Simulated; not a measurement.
# Geometry relaxation of CeO₂ (part 1 of 2)

- system: CeO₂ (3 atoms in the cell)
- method: DFT PBE, scalar-relativistic, plane waves, PAW, no spin polarisation

The structure was built on a prototype by a generator; it need not be a known phase. Figures and captions count atoms from 1; the log counts them from 0 in places.

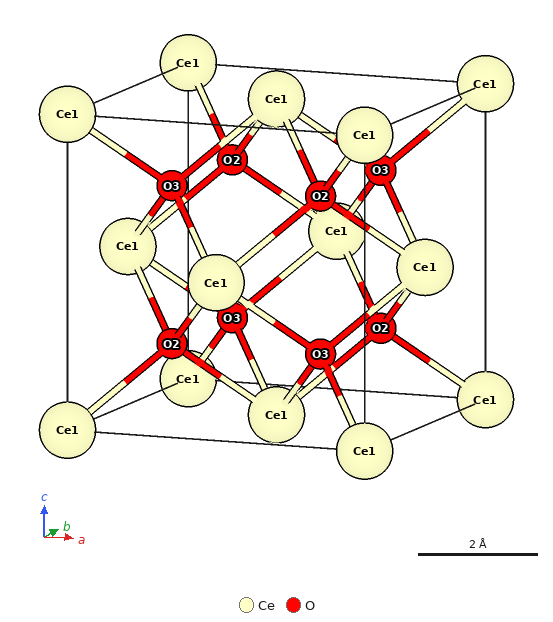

*The input geometry (ball-and-stick view of the cell 4 times as large as that of the calculation, set on its symmetry axes, seen slightly off an axis; atoms are numbered from 1 in the order of the input).*

Near neighbours in the crystal (not all of them lie inside the picture): Ce has 8 O at 2.34 Å; O has 4 Ce at 2.34 Å.

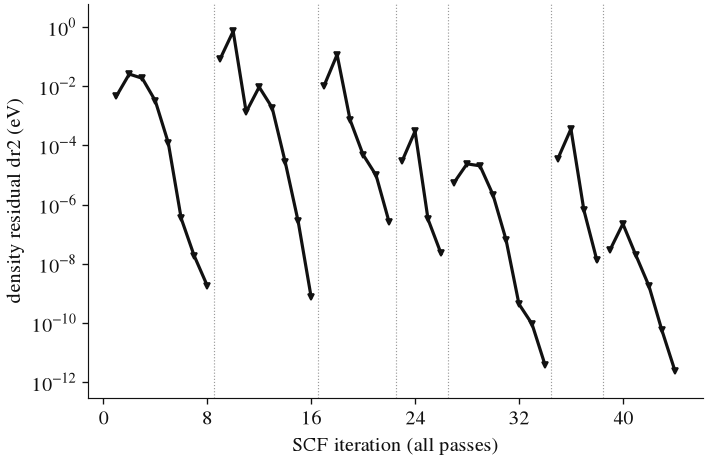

*Convergence of the self-consistent field: density residual dr2 against the SCF iteration. The dotted lines part the SCF passes of the relaxation: geometry steps, rejected trials and re-solves on a re-selected basis.*

The 7 passes take 4 to 8 iterations each, 44 in all.

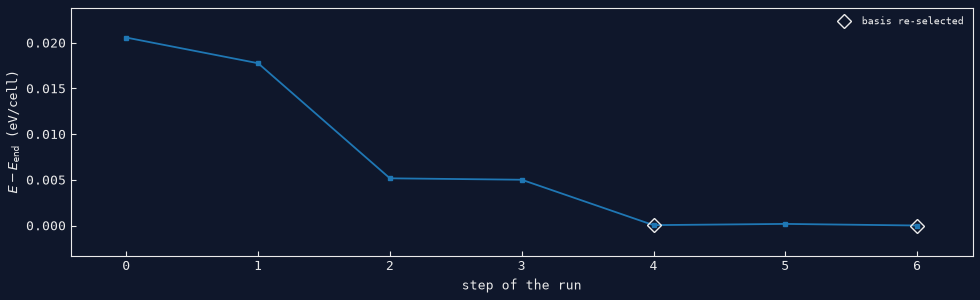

*Progress of the relaxation, step by step (the first geometry is step 0 here and step 1 in the log).*

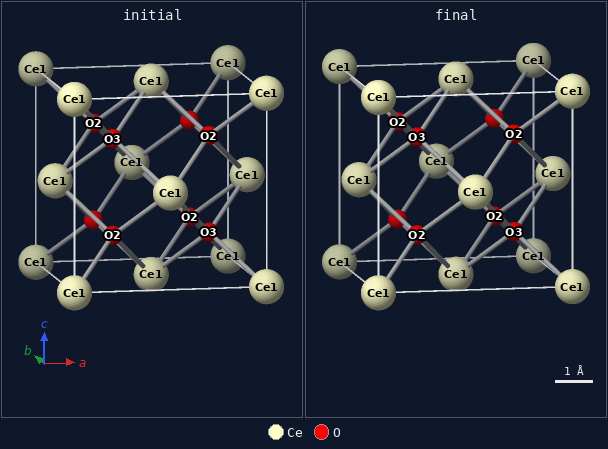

*Before (left) and after (right) the relaxation, at one scale (ball-and-stick view of the cell 4 times as large as that of the calculation, set on its symmetry axes, seen slightly off an axis).*

The energy falls by 20.4 meV per cell of the calculation in 4 geometry steps. All forces vanish by symmetry, so only the cell relaxes. Pressure: 5.60 GPa at the start and 0.01 GPa at the end. The atoms keep their places relative to the cell (all moves are under 0.005 Å). The drawn cell changes as follows: a = b = c 5.410 → 5.464 Å (+1.0 %); the volume changes by +3.0 %. Among the contacts that change: Ce1–O2 2.342 → 2.366 Å. The space group stays Fm-3m (No. 225). The energy change given includes the shifts at the re-selections in mid-walk, which come without any move. A last SCF at the same geometry on a re-selected plane-wave basis shifts the energy by −0.2 meV per cell of the calculation. (Atoms are counted from 1 in the order of the input.)

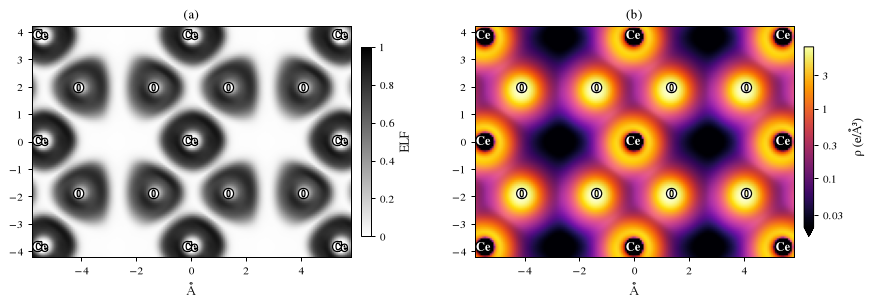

*(a) electron localisation function; (b) valence charge density (pseudo) on the (101) plane of the conventional cell.*

The plane passes through Ce and O nuclei. Ce–O (2.37 Å): the density is about 0.51 e/Å³ at the midpoint, with its minimum of 0.46 e/Å³ about 1.3 Å from Ce; the ELF peaks at about 0.80 in the valence shell of O, 0.6 Å from its nucleus, and drops to about 0.20 between the two atoms. Away from the nuclei the density in this plane falls to 0.01 e/Å³ at its lowest. The strong features right at Ce lie inside the PAW spheres (semicore, d or f shells) and say nothing about bonding. The plotted fields are those of the smooth pseudo-waves, so they aren't physical inside the PAW spheres.

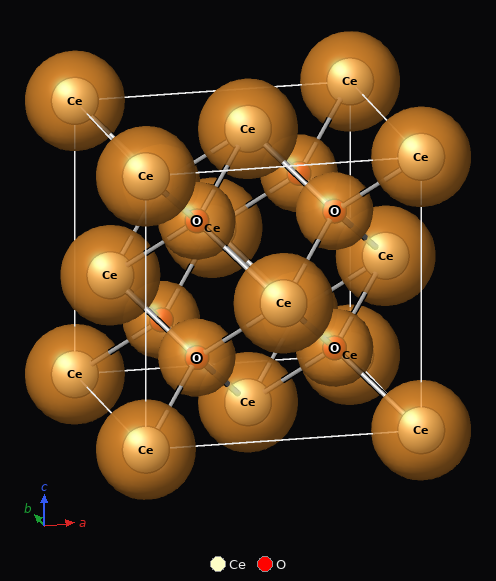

*Isosurface of the valence pseudo-density at 1 e/Å³ (orange), seen slightly off an axis. Sticks mark near contacts. The outline is the cell set on symmetry axes.*

At this value the density breaks into separate islands; it holds about 65 % of the electrons treated as valence (semicore included). It is pinched off along the Ce–O (2.37 Å) contacts. On the grid the lowest density along these lines, outside the cores, is 0.46 e/Å³ (Ce–O, 2.37 Å).

The input and output of the run follow.

The input
```yaml
crystal:
  lattice:
    - [0.0, 2.7048609279, 2.7048609279]
    - [2.7048609279, 0.0, 2.7048609279]
    - [2.7048609279, 2.7048609279, 0.0]
  atoms:
    - { symbol: Ce, position: [0.0, 0.0, 0.0] }
    - { symbol: O, position: [0.25, 0.25, 0.25] }
    - { symbol: O, position: [0.75, 0.75, 0.75] }
basis:
  ecutwfc: 420
kpoints:
  mp_grid: { grid: [10, 10, 10] }
hamiltonian:
  xc: pbe
scf:
  occupations: { method: gaussian, width: 0.02 }
output:
  forces: true
  stress: true
  eigenvalues: true
  write_density: true
  write_potential: true
  elf: true
  volumetric_format: npy
relax:
  adjacent_minimum: "off"
  f_tol: 0.005
  max_steps: 80
  cell: { stress_tol: 0.05 }
```

Launch command:
```bash
dft run input.yaml --threads 8 --pin off --max-ram 14336MiB --backend cpu --events-out ev --progress --plain --runs-dir out
```

The program's output
```
band count auto-derived: 22 (N_el = 24.0; filled up to band 12; 16 by the electrons, moments and atoms)
Engine: dft, x86_64-unknown-linux-gnu
Pseudopotentials: kind: paw
Pseudopotential: Ce, paw, valence charge 12, recommended cutoff 420 eV (normal), Ce.paw
Pseudopotential: O, paw, valence charge 6, recommended cutoff 420 eV (normal), O.paw
Functional definition: PBE
  parameter kappa = 0.804
  parameter beta = 0.06672455060314922
  exchange = pbe_x(kappa = kappa, mu = beta*pi^2/3)
  correlation = pbe_c(beta = beta)
Crystal: 3 atoms, lattice volume = 39.579 Å³
Basis set: ecut = 420 eV, 749 PW (Γ), exchange–correlation on 54×54×54 points (8 copies of the dense FFT grid, shifted against one another)
Bands: 22, of which v1, the nominal top of the filled ones, is band 12 counted from 1 (11 counted from 0)
Symmetry: 48 space group operations
Space group: Fm-3m (ITA 225), of the structure as read, at distance tolerance 3.4e-5 Å
k-points: 47 of 1000
Non-local potential: Ce, projectors of the file, l = 0: 3, l = 1: 2, l = 2: 2, l = 3: 3
Non-local potential: O, projectors of the file, l = 0: 2, l = 1: 2, l = 2: 1
PAW form: soft (Blöchl's): semilocal exchange-correlation on the pseudo side does not see the compensation charge
PAW one-centre angular grid: Ce, 590 points (default); XC on 64 Gauss nodes
PAW one-centre angular grid: O, 110 points (default); XC on 64 Gauss nodes
Initial density: superposition of atomic densities (neutral atoms: chi_scale 0, normalization atom), corrected by the library's trained network
Initial wavefunctions: pseudopotential atomic-orbital guess
Functional: x = pbe(κ = 0.804, μ = 0.2195149727645171), c = pbe(β = 0.06672455060314922)
SCF iter   1: F=—  HF=-7715.801747 eV  |F-HF|=—  |Δ(HF+E_count)|=         —  Δρ=4.40e-3  dr2=4.55e-3  ethr=1.77e-3  ⟨swp⟩=6.0  Hψ=4915  notcnv=0
preconditioner: auto → none  [insulator: Δε(μ)=2.038 eV  Ē_g=11.855 eV  σ=0.020 eV  W_gap=1.00  n_scr=14 (ndim 8)  ℏωp=27.7 eV  f_vac=0.033  D(μ)=0.00/eV (n_scr^D=0)  ε∞_Penn≈6.5]
SCF iter   2: F=—  HF=-7715.807070 eV  |F-HF|=—  |Δ(HF+E_count)|=   5.32e-3  Δρ=7.76e-3  dr2=2.58e-2  ethr=1.89e-5  ⟨swp⟩=2.6  Hψ=2330  notcnv=0  defer=141
SCF iter   3: F=—  HF=-7715.806998 eV  |F-HF|=—  |Δ(HF+E_count)|=   7.25e-5  Δρ=6.49e-3  dr2=1.86e-2  ethr=1.89e-5  ⟨swp⟩=3.0  Hψ=2042  notcnv=0  defer=141
SCF iter   4: F=—  HF=-7715.805778 eV  |F-HF|=—  |Δ(HF+E_count)|=   1.22e-3  Δρ=2.76e-3  dr2=3.26e-3  ethr=1.89e-5  ⟨swp⟩=2.6  Hψ=1315  notcnv=0  defer=141
SCF iter   5: F=—  HF=-7715.805628 eV  |F-HF|=—  |Δ(HF+E_count)|=   1.50e-4  Δρ=5.37e-4  dr2=1.25e-4  ethr=1.36e-5  ⟨swp⟩=2.0  Hψ=1222  notcnv=0  defer=141
SCF iter   6: F=—  HF=-7715.805629 eV  |F-HF|=—  |Δ(HF+E_count)|=   1.26e-6  Δρ=3.00e-5  dr2=3.41e-7  ethr=5.21e-7  ⟨swp⟩=2.1  Hψ=1069  notcnv=0  defer=141
SCF iter   7: F=—  HF=-7715.805573 eV  |F-HF|=—  |Δ(HF+E_count)|=   5.59e-5  Δρ=8.71e-6  dr2=1.87e-8  ethr=4.17e-10  ⟨swp⟩=13.2  Hψ=7191  notcnv=0
SCF iter   8: F=-7715.805573 eV  HF=-7715.805573 eV  |F-HF|=8.19e-11  |Δ(HF+E_count)|=   7.41e-9  Δρ=2.56e-6  dr2=1.85e-9  ethr=7.79e-11  ⟨swp⟩=6.0  Hψ=5035  notcnv=0
SCF 1 converged in 8 iterations: F = -7715.805573 eV  dr2 = 1.85e-9
  greatest PAW one-centre occupation: 0.988 electrons in one spin orbital (limit 2), on the Ce atom at site 0 (counted from 0), in its partial waves of l = 0
relax step   1: F+E_penalty+E_count = -7715.80557340 eV  Δ(F+E_penalty+E_count) = +0.000e0 eV  max|allowed force component| = 2.159e-17 eV/Å  Δτ_max = 0.0000 Å  P = +5.598 GPa  Ω = 39.579 Å³  (8 SCF iters, dr2 threshold 1.00e-7 eV, accepted)
Crystal: 3 atoms, lattice volume = 41.589 Å³
Basis set: ecut = 420 eV, 869 PW (Γ), exchange–correlation on 54×54×54 points (8 copies of the dense FFT grid, shifted against one another)
Initial density: handed on by an earlier stage of this run
Initial wavefunctions: those handed on with the density
iter 1 solved again at ethr=3.50e-4 eV; its pass at ethr=3.10e-3 eV (dr2=8.39e-2 eV) is discarded
SCF iter   1: F=—  HF=-7715.816816 eV  |F-HF|=—  |Δ(HF+E_count)|=         —  Δρ=1.48e-2  dr2=8.47e-2  ethr=3.50e-4  ⟨swp⟩=1.1  Hψ=6345  notcnv=0
preconditioner: auto → none  [insulator: Δε(μ)=1.709 eV  Ē_g=11.471 eV  σ=0.020 eV  W_gap=1.00  n_scr=14 (ndim 8)  ℏωp=27.0 eV  f_vac=0.055  D(μ)=0.00/eV (n_scr^D=0)  ε∞_Penn≈6.5]
SCF iter   2: F=—  HF=-7715.903843 eV  |F-HF|=—  |Δ(HF+E_count)|=   8.70e-2  Δρ=3.82e-2  dr2=7.19e-1  ethr=3.50e-4  ⟨swp⟩=3.0  Hψ=2488  notcnv=0  recentre
SCF iter   3: F=—  HF=-7715.808226 eV  |F-HF|=—  |Δ(HF+E_count)|=   9.56e-2  Δρ=1.94e-3  dr2=1.35e-3  ethr=3.50e-4  ⟨swp⟩=3.0  Hψ=2321  notcnv=0
SCF iter   4: F=—  HF=-7715.809733 eV  |F-HF|=—  |Δ(HF+E_count)|=   1.51e-3  Δρ=4.48e-3  dr2=9.41e-3  ethr=5.61e-6  ⟨swp⟩=3.0  Hψ=2315  notcnv=0
SCF iter   5: F=—  HF=-7715.808658 eV  |F-HF|=—  |Δ(HF+E_count)|=   1.08e-3  Δρ=1.99e-3  dr2=1.89e-3  ethr=5.61e-6  ⟨swp⟩=3.1  Hψ=2023  notcnv=0
SCF iter   6: F=—  HF=-7715.808439 eV  |F-HF|=—  |Δ(HF+E_count)|=   2.19e-4  Δρ=2.42e-4  dr2=2.82e-5  ethr=5.61e-6  ⟨swp⟩=2.0  Hψ=1376  notcnv=0
SCF iter   7: F=—  HF=-7715.808382 eV  |F-HF|=—  |Δ(HF+E_count)|=   5.72e-5  Δρ=3.16e-5  dr2=2.76e-7  ethr=1.25e-9  ⟨swp⟩=10.1  Hψ=7929  notcnv=0
SCF iter   8: F=-7715.808381 eV  HF=-7715.808381 eV  |F-HF|=3.41e-10  |Δ(HF+E_count)|=   5.00e-8  Δρ=2.44e-6  dr2=7.63e-10  ethr=1.15e-9  ⟨swp⟩=7.1  Hψ=5600  notcnv=0
SCF 2 converged in 8 iterations: F = -7715.808381 eV  dr2 = 7.63e-10
relax step   2: F+E_penalty+E_count = -7715.80838150 eV  Δ(F+E_penalty+E_count) = -2.808e-3 eV  max|allowed force component| = 6.322e-17 eV/Å  Δτ_max = 0.0000 Å  P = -3.611 GPa  Ω = 41.589 Å³  energy of the carried Pulay correction = -7.281e-3 eV  (8 SCF iters, dr2 threshold 3.00e-7 eV, accepted)
Crystal: 3 atoms, lattice volume = 40.777 Å³
Basis set: ecut = 420 eV, 821 PW (Γ), exchange–correlation on 54×54×54 points (8 copies of the dense FFT grid, shifted against one another)
iter 1 solved again at ethr=4.40e-5 eV; its pass at ethr=3.10e-3 eV (dr2=1.06e-2 eV) is discarded
SCF iter   1: F=—  HF=-7715.822216 eV  |F-HF|=—  |Δ(HF+E_count)|=         —  Δρ=5.36e-3  dr2=1.05e-2  ethr=4.40e-5  ⟨swp⟩=1.0  Hψ=6249  notcnv=0
preconditioner: auto → none  [insulator: Δε(μ)=1.980 eV  Ē_g=11.718 eV  σ=0.020 eV  W_gap=1.00  n_scr=14 (ndim 8)  ℏωp=27.3 eV  f_vac=0.038  D(μ)=0.00/eV (n_scr^D=0)  ε∞_Penn≈6.4]
SCF iter   2: F=—  HF=-7715.833283 eV  |F-HF|=—  |Δ(HF+E_count)|=   1.11e-2  Δρ=1.56e-2  dr2=1.17e-1  ethr=4.39e-5  ⟨swp⟩=3.0  Hψ=2472  notcnv=0  recentre
SCF iter   3: F=—  HF=-7715.821076 eV  |F-HF|=—  |Δ(HF+E_count)|=   1.22e-2  Δρ=1.58e-3  dr2=7.29e-4  ethr=4.39e-5  ⟨swp⟩=3.1  Hψ=2298  notcnv=0
SCF iter   4: F=—  HF=-7715.821037 eV  |F-HF|=—  |Δ(HF+E_count)|=   3.86e-5  Δρ=3.10e-4  dr2=4.87e-5  ethr=3.04e-6  ⟨swp⟩=2.9  Hψ=1880  notcnv=0
SCF iter   5: F=—  HF=-7715.820980 eV  |F-HF|=—  |Δ(HF+E_count)|=   5.67e-5  Δρ=1.59e-4  dr2=9.84e-6  ethr=2.03e-7  ⟨swp⟩=1.0  Hψ=1034  notcnv=0
SCF iter   6: F=-7715.820980 eV  HF=-7715.820980 eV  |F-HF|=2.39e-7  |Δ(HF+E_count)|=   2.74e-8  Δρ=2.09e-5  dr2=2.61e-7  ethr=1.25e-9  ⟨swp⟩=9.4  Hψ=7422  notcnv=0
SCF 3 converged in 6 iterations: F = -7715.820980 eV  dr2 = 2.61e-7
relax step   3: F+E_penalty+E_count = -7715.82098015 eV  Δ(F+E_penalty+E_count) = -1.260e-2 eV  max|allowed force component| = 3.778e-17 eV/Å  Δτ_max = 0.0000 Å  P = -0.164 GPa  Ω = 40.777 Å³  energy of the carried Pulay correction = -4.383e-3 eV  (6 SCF iters, dr2 threshold 3.00e-7 eV, accepted)
Crystal: 3 atoms, lattice volume = 40.739 Å³
iter 1 solved again at ethr=1.18e-7 eV; its pass at ethr=3.10e-3 eV (dr2=2.84e-5 eV) is discarded
```

Time and hardware: the PBE cell relaxation behind this (3 atoms in its input) took 5.3 s of wall time on 8 threads of AMD EPYC 7R43 (Zen 3). The host was shared, so the time is rough. The program was a development build.
